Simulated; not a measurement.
System: Os (space group Im-3m).

How it was computed, with an electronic-structure code: plane-wave DFT, scalar-relativistic PAW made under PBE with cores redone for the functional, no dispersion; the given relaxed cell is scaled uniformly, energy at zero smearing counts from the unscaled cell, pressure at the given Fermi-Dirac smearing is positive in compression. All runs: no spin polarisation.

```
       setting     value
   wave cutoff    420 eV
smearing width    0.1 eV
        k mesh  16×16×16
```

V(given) differs: PBEsol 14.36 Å³/atom, revPBE 14.91 Å³/atom, BLYP 15.48 Å³/atom.

What does the calculation give for the energy change per atom against V/V(given), with one curve for each functional? The cases: PBEsol; revPBE; BLYP.

The fitted equilibrium volumes, smallest first, are PBEsol 14.35, revPBE 14.89, BLYP 15.46 Å³/atom. The fitted bulk moduli, smallest first, are BLYP 303, revPBE 342, PBEsol 384 GPa.

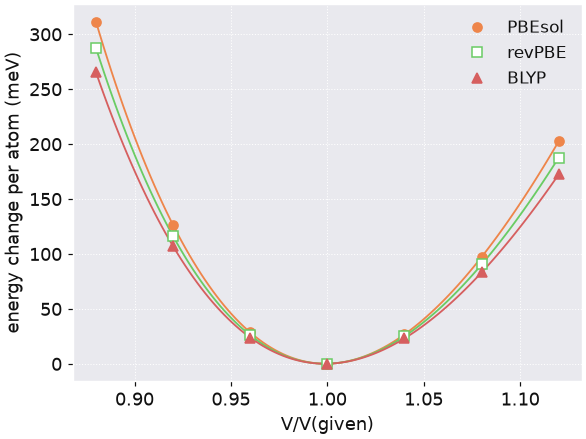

Cost: 21 timed runs behind this needed 0.77 to 2.4 s of wall time each (median 1.1 s), on 2 threads of Arm Neoverse V1 (where recorded). Some hosts were shared with other jobs. The program was a development build.
